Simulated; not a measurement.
A series of calculations on Ga32As31Te

Part 1: Relaxation

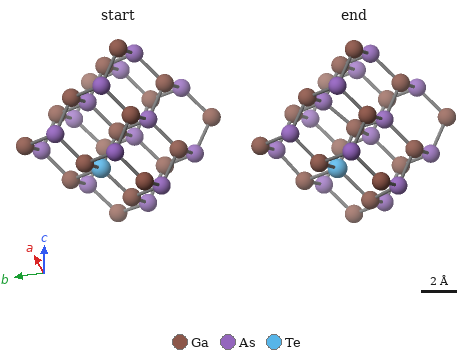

The structure of a defect cell of composition Ga32As31Te (cell charge +1) before (left) and after (right) a relaxation, at one scale.

Style: ball-and-stick. Shown: the atoms within 5.8 Å of the atom that moves most (axes of the cell of the calculation (origin shifted)), from a free direction.

All numbers below come from DFT, PBEsol, PAW, plane waves. Settings: plane-wave cutoff 420 eV; k-point mesh 1 × 1 × 1; mesh shifted by (0.25, 0.25, 0.25); no spin polarisation; atoms relaxed in a fixed cell; force threshold 0.03 eV/Å; at most 80 steps.

What changed between the two?

Answer. After 3 geometry steps the energy has fallen by 1.240 eV per cell of the calculation. Largest force component: 1.5 eV/Å at the start, 0.028 eV/Å at the end. The largest move is that of a Ga atom, 0.23 Å along [1 −1 1]. Largest moves by element: Ga 0.23 Å, As 0.11 Å, Te 0.03 Å. The lattice vectors keep their values. Some distances before and after: Ga–Te 2.453 → 2.674 Å, As–Ga 2.516 → 2.452 Å, As–Ga 2.499 → 2.445 Å, As–Ga 2.398 → 2.451 Å. Bond angles that change, for instance: Ga–As–Ga 111.7° → 104.2°, As–Ga–Te 110.8° → 104.5°, Ga–As–Ga 109.4° → 103.9°.

Limits of the set-up: the cell is charged, on a uniform background, and energies carry no finite-size correction.

Part 2: Relaxation

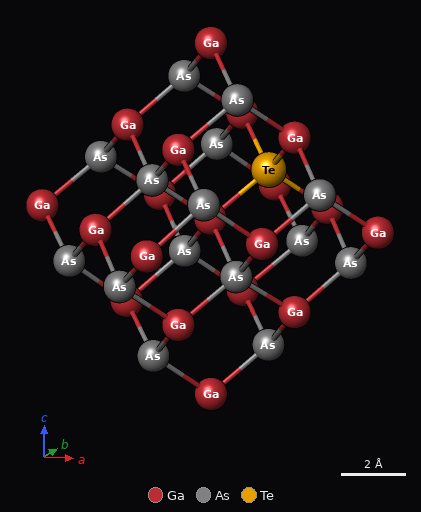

This is the input geometry for a relaxation of a defect cell of composition Ga₃₂As₃₁Te. The picture is a ball-and-stick view of the atoms within 5.8 Å of the atom that moves most (axes of the cell of the calculation (origin shifted)), seen slightly off an axis.

Level of theory: DFT, PBEsol, PAW, plane waves.

(plane-wave cutoff 420 eV; k-point mesh 1 × 1 × 1; mesh shifted by (0.25, 0.25, 0.25); collinear spin; atoms relaxed in a fixed cell; force threshold 0.03 eV/Å; at most 80 steps)

```xyz
64
Lattice="11.3200 0.0000 0.0000 0.0000 11.3200 0.0000 0.0000 0.0000 11.3200" Properties=species:S:1:pos:R:3 pbc="T T T"
Ga    0.0152    0.0203    0.0105
Ga   11.2958   11.3111    5.6571
Ga   11.3097    5.6579   11.2975
Ga   11.3095    5.6303    5.6627
Ga    5.6557    0.0120    0.0258
Ga    5.6700   11.3044    5.6140
Ga    5.6509    5.7047    0.0042
Ga    5.6525    5.6484    5.6747
Ga    2.8543    2.8600    0.0206
Ga    2.8509    2.8396    5.6630
Ga    2.8408    8.5224   11.3085
Ga    2.8687    8.4793    5.6719
Ga    8.4577    2.8370    0.0155
Ga    8.4773    2.8141    5.6529
Ga    8.4883    8.4958   11.3080
Ga    8.5050    8.5136    5.6576
Ga    2.8228    0.0209    2.8266
Ga    2.8188    0.0156    8.4630
Ga    2.8208    5.6680    2.7913
Ga    2.8433    5.6896    8.4732
Ga    8.4857   11.3057    2.8318
Ga    8.4878   11.2980    8.4775
Ga    8.4950    5.6443    2.8776
Ga    8.4804    5.6834    8.4947
Ga    0.0036    2.8244    2.8294
Ga    0.0123    2.8495    8.4906
Ga    0.0181    8.4884    2.8033
Ga    0.0251    8.5080    8.4591
Ga    5.6569    2.8084    2.8224
Ga    5.6558    2.8033    8.4725
Ga    5.6630    8.4781    2.7941
Ga    5.6383    8.5000    8.5020
As    1.4138    1.4169    1.4189
As    1.4532    1.4248    7.0666
As    1.4182    7.0457    1.4276
As    1.4099    7.0835    7.0437
As    7.1022    1.4395    1.4201
As    7.0460    1.4138    7.0935
As    7.0650    7.0822    1.4177
As    4.2541    4.2767    1.4139
As    4.2217    4.2523    7.0909
As    4.2352    9.8815    1.4073
As    4.2503    9.8920    7.1017
As    9.9349    4.2471    1.4184
As    9.8793    4.2466    7.0474
As    9.9027    9.9119    1.4390
As    9.9056    9.8795    7.0771
As    4.2350    1.3399    4.2506
As    4.2611    1.4316    9.9084
As    4.2440    7.0628    4.2331
As    4.2255    7.0721    9.8747
As    9.8882    1.3998    4.2272
As    9.8639    1.4150    9.9155
As    9.8455    7.0817    4.2737
As    9.9286    7.0789    9.8834
As    1.4258    4.2462    4.2626
As    1.4505    4.2513    9.8912
As    1.4249    9.8884    4.2424
As    1.4100    9.8579    9.8486
As    7.0575    4.2500    4.1968
As    7.1058    4.2236    9.9026
As    7.1123    9.9272    4.1941
As    7.0862    9.8727    9.8898
Te    7.0726    7.0966    7.0672
```

What does the optimiser find from here?

Answer. The atom that moves furthest is Ga8 (0.23 Å along [−1 −1 −1]). By element the largest moves are Ga 0.23 Å, As 0.11 Å, Te 0.03 Å. The cell doesn't change. Near-neighbour distances that change, for instance: Ga24–Te64 2.453 → 2.672 Å, Ga16–Te64 2.459 → 2.673 Å, Ga32–Te64 2.467 → 2.677 Å, Ga7–As61 2.516 → 2.450 Å. Among the angles between lasting bonds that change: As50–Ga8–As60 107.5° → 113.9°, Ga8–As60–Ga29 110.2° → 103.9°, As41–Ga8–Te64 110.2° → 104.5°. The energy falls by 1.235 eV per cell of the calculation in 3 geometry steps. The largest force component goes from 1.5 to 0.029 eV/Å. Cost: 5.4 s on 1 × NVIDIA GB200 with 8 threads of Arm Neoverse-V2, peak memory 2.2 GiB.

History of the run:

```json
{"step": "0", "E − E(0), meV/atom": "0.00", "largest force component, eV/Å": "1.5171"}
{"step": "1", "E − E(0), meV/atom": "-18.61", "largest force component, eV/Å": "0.2283"}
{"step": "2", "E − E(0), meV/atom": "-19.30", "largest force component, eV/Å": "0.0294"}
{"step": "3", "E − E(0), meV/atom": "-19.30", "largest force component, eV/Å": "0.0294"}
```

The end point in the same view:

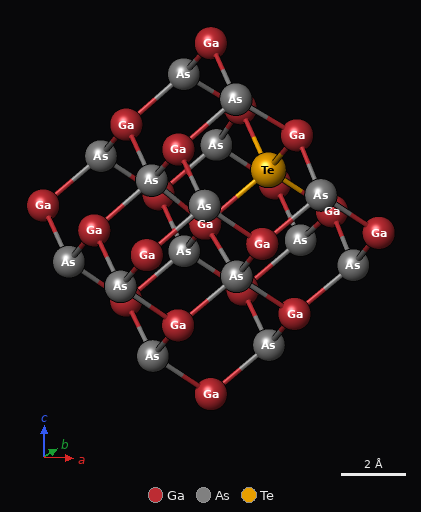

Part 3: Defect

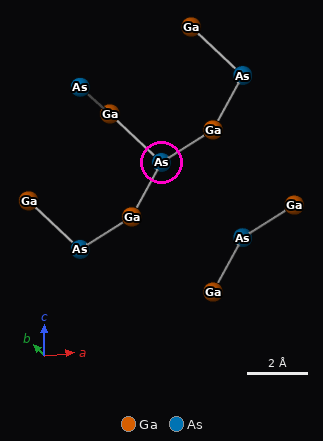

Perfect GaAs. A ball-and-stick model of the atoms within 5.4 Å of one point, in a slice 3.4 Å thick across the line of sight, seen slightly off an axis.

Level of theory: DFT, HSE06, PAW, plane waves. Settings: plane-wave cutoff 420 eV; k-point mesh 1 × 1 × 1; mesh shifted by (0.25, 0.25, 0.25); no spin polarisation. Fermi-Dirac smearing of 0.01 eV. A uniform background neutralises the charged cell. The axes drawn are those of the host's conventional cell.

An arsenic atom is replaced by tellurium at the ringed place, in charge state +1. The supercell has 64 sites, and the atoms are relaxed at the host's cell.

How do the neighbours respond?

Answer. In the host the As atom has 4 Ga at 2.45 Å; the Te atom ends with 4 Ga at 2.66 to 2.67 Å. Of the host's atoms, a gallium atom moves furthest from its site, by 0.22 Å.

The relaxed defect, seen from the same direction:

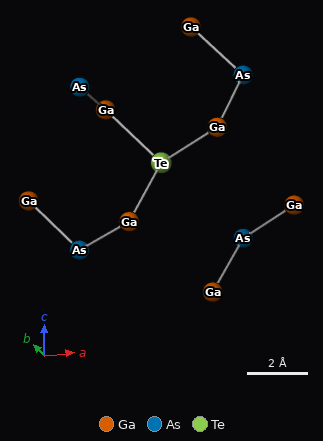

Limits of the set-up: the cell is charged, on a uniform background, and energies carry no finite-size correction.
